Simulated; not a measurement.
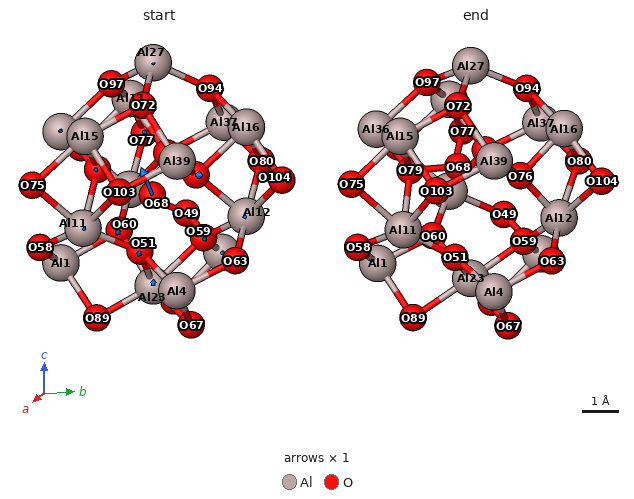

The structure of a defect cell of composition Al47O73 (cell charge −2) before (left) and after (right) a relaxation, at one scale. The blue arrows give the displacements, at their true length.

A ball-and-stick model of the atoms within 4.2 Å of the atom that moves most (axes of the cell of the calculation (origin shifted)), seen slightly off an axis.

The calculation used DFT, PBEsol, PAW, plane waves. Settings: plane-wave cutoff 420 eV; k-point mesh 1 × 1 × 1; mesh shifted by (0.25, 0.25, 0.25); collinear spin; atoms relaxed in a fixed cell; force threshold 0.03 eV/Å; at most 80 steps.

### What changed between the two?

After 11 geometry steps the energy has fallen by 7.140 eV per cell of the calculation. The largest force component goes from 4.2 to 0.017 eV/Å. The largest move is that of an O atom, 0.92 Å along [0 −1 2]. By element the largest moves are O 0.92 Å, Al 0.21 Å. The cell doesn't change. Among the contacts that change: O–O 1.849 → 1.425 Å, Al–O 1.946 → 2.160 Å, Al–O 2.012 → 1.841 Å, Al–O 1.973 → 2.125 Å. New near contacts form, among them: O–O (1.85 → 1.42 Å). Among the angles between lasting bonds that change: O–Al–O 77.9° → 93.9°, O–Al–O 79.6° → 94.4°, O–Al–O 161.9° → 176.5°. The program noted that the starting moments weren't kept.

Limits of the set-up: the cell is charged, on a uniform background, and energies carry no finite-size correction.

Time and hardware: the PBEsol relaxation behind this (120 atoms in its input) took 18 s (wall time) on one NVIDIA GB200 GPU, with 8 threads of Arm Neoverse V2. Launch command: `dft run in.yaml --threads 8 --pin off --max-ram 118750MiB --runs-dir r --events-out ev --progress --plain --backend cuda --devices 0, --max-vram 170GiB`. The host was shared, so the time is rough. The program was a development build.
